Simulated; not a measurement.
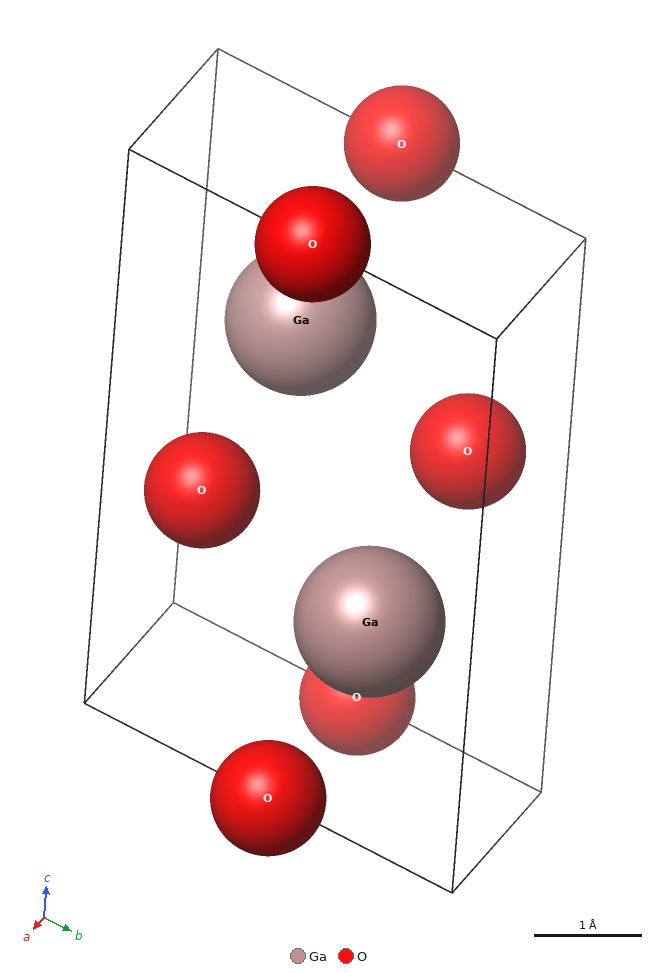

View slightly off an axis, drawn as a spheres-only model. The frame is the cell (the run's own, in a reduced setting); atoms at its boundary are shown with their periodic copies.

```xyz
5
Lattice="2.9389 0.0000 0.0000 0.0000 -3.9262 0.0000 -1.4695 1.9631 -4.6426" Properties=species:S:1:pos:R:3 pbc="T T T"
Ga    0.0000    0.0000   -3.2103
Ga    1.4695   -1.9631   -1.4323
O     0.0000   -1.9631    0.0000
O     0.0000   -1.9631   -2.7948
O     1.4695    0.0000   -1.8478
```

Level of theory and settings: DFT r2SCAN, scalar-relativistic, plane waves, PAW, a basis cut at 500 eV, k-points about 0.22 Å⁻¹ apart, Gaussian smearing of 0.02 eV, no spin polarisation.

What net charge does each kind of atom have (Bader)?

Answer. Ga +1.99 e; O -1.33 e.

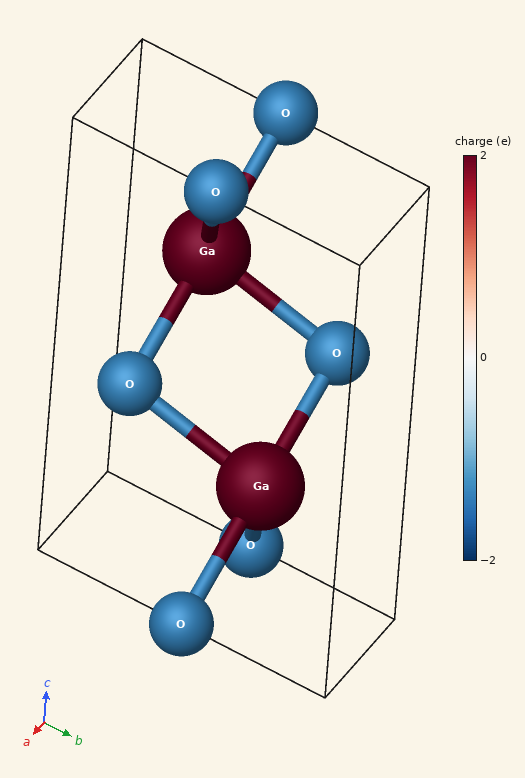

The atoms coloured by those charges.

Starting structure: a structure type filled with these elements by a generator (whether the compound takes this form wasn't checked). Earlier steps of the study may have refined or changed the cell and positions. It was run through an electronic-structure code as a DFT input.

At this level of theory the cell isn't at rest (stretched, at -9 GPa), so its distances can differ from those at equilibrium, the more so the softer the solid.

Run time: the r2SCAN single point behind this (5 atoms in its input) needed 3.3 min on one thread of Arm Neoverse V2, with a peak memory of 1.4 GiB. Launch command: `dft run input.yaml --threads 1 --pin off --max-ram 2560MiB --backend cpu --events-out ev --progress --plain --runs-dir out`. The host was shared with other jobs. The program was a development build.
